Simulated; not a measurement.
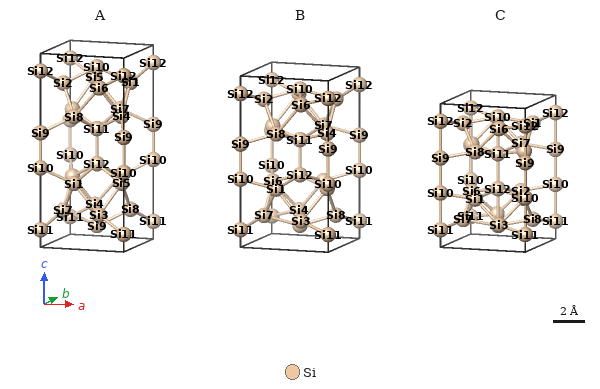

3 geometries from one relaxation of a crystal of Si (a generated structure, set up in I4/mcm) (coarse preliminary run), in shuffled order. Style: ball-and-stick. Shown: the conventional cell (2 times the calculation's cell), slightly off an axis. Lengths and directions refer to the drawn axes.

Level of theory: DFT PBE, scalar-relativistic, plane waves, PAW. Set-up: plane-wave cutoff 420 eV; k-point mesh 4 × 4 × 4; occupations gaussian; smearing width 0.1 eV; no spin polarisation; cell and atoms relaxed; force threshold 0.04 eV/Å; at most 70 steps.

Order the frames from highest to lowest energy.

C, B, A. They are steps 0, 4, 14, at +447 meV per atom, +84.2 meV per atom relative to the last. The largest moves relative to the cell, 0.40 Å, are those of Si9, Si10, Si11 and Si12. Si12 goes along +c. The volume changes by +30.1 %, with a = b 5.933 → 5.824 Å (−1.8 %), c 9.581 → 12.938 Å (+35.0 %). Among the contacts that change: Si10–Si11 2.455 → 4.124 Å, Si1–Si11 3.069 → 3.778 Å, Si1–Si3 2.330 → 2.665 Å, Si1–Si2 2.354 → 2.491 Å. Near contacts open: Si10–Si11 (2.46 → 4.12 Å), Si9–Si12 (2.46 → 4.12 Å). Among the angles between lasting bonds that change: Si3–Si9–Si4 159.6° → 128.7°, Si5–Si3–Si9 79.7° → 97.3°, Si3–Si9–Si10 100.2° → 115.6°. The space group stays I4/mcm (No. 140). After 11 accepted moves (14 points after the start) the energy has fallen by 447 meV per atom. The largest force component goes from 2.5 to 0.0058 eV/Å. Pressure: 30.88 GPa at the start and 0.00 GPa at the end. The line search rejected the trial step at point 9 of the run, counted from 0. At 2 points the geometry stayed and the basis and grid were re-selected for the new cell (energy shift of 12.8 meV per atom at most each time).

The PBE cell relaxation behind this (12 atoms in its input) took 97 s of wall time on one thread of Arm Neoverse V1, with a peak memory of 0.48 GiB. Command: `dft run input.yaml --threads 1 --pin off --max-ram 2560MiB --backend cpu --events-out ev --progress --plain --runs-dir out`. The host was shared with other jobs. The program was a development build.
